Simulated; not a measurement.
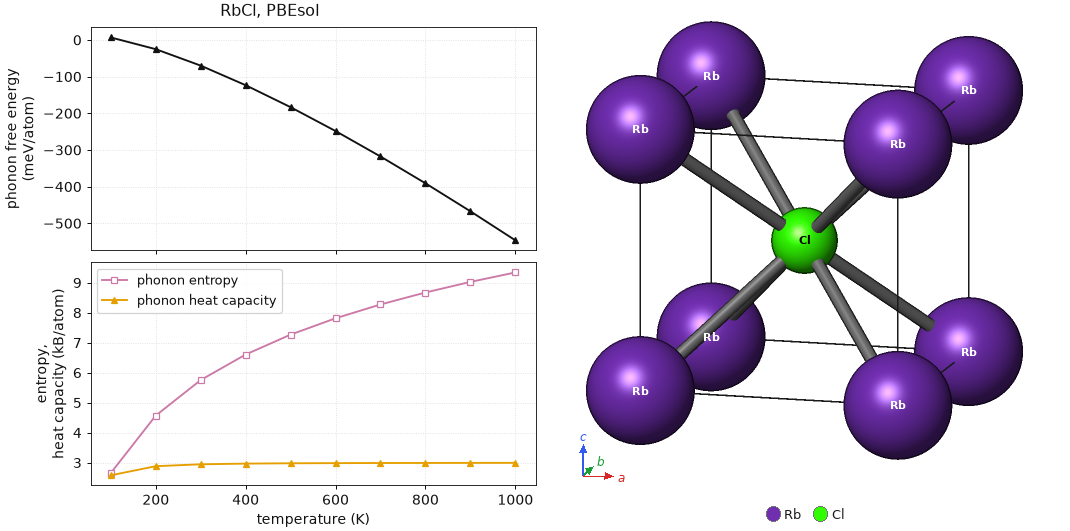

The plot gives the computed phonon free energy, phonon entropy and phonon heat capacity against temperature for RbCl, space group Pm-3m (No. 221) (cell built by us, not taken from a database). The conventional cell is drawn beside the plot.

Starting cell:
```xyz
2
Lattice="3.8857 0.0000 0.0000 0.0000 3.8857 0.0000 0.0000 0.0000 3.8857" Properties=species:S:1:pos:R:3 pbc="T T T"
Rb    0.0000    0.0000    0.0000
Cl    1.9429    1.9429    1.9429
```

Computed with an electronic-structure code: plane-wave density functional theory, PAW datasets, Gaussian smearing 0.05 eV: harmonic lattice thermodynamics at fixed volume from displacements in the supercell given; kB is Boltzmann's constant. Level: PBEsol, no spin polarisation.

| setting | value |
| --- | --- |
| PAW set | soft_2 |
| wave cutoff | 420 eV |
| k mesh of unit cell | 6×6×6 |
| supercell | (2, 2, 2) |

How does the phonon free energy vary with temperature?

Answer. It falls from 7 meV/atom at temperature 100 K to −546 meV/atom at 1000 K.

How does the phonon entropy vary with temperature?

Answer. It rises from 2.658 kB/atom at temperature 100 K to 9.343 kB/atom at 1000 K.

What does the phonon heat capacity do across the range?

Answer. It rises from 2.580 kB/atom at temperature 100 K to 2.995 kB/atom at 1000 K.

Timing: the PBEsol phonon run behind this took 14 s of wall time on 4 threads of Arm Neoverse V1, with a peak memory of 1.1 GiB. Command: `dft run input.yaml --threads 4 --pin off --max-ram 8192MiB --backend cpu --events-out ev --progress --plain --runs-dir out`. The host was shared, and the program was a development build.
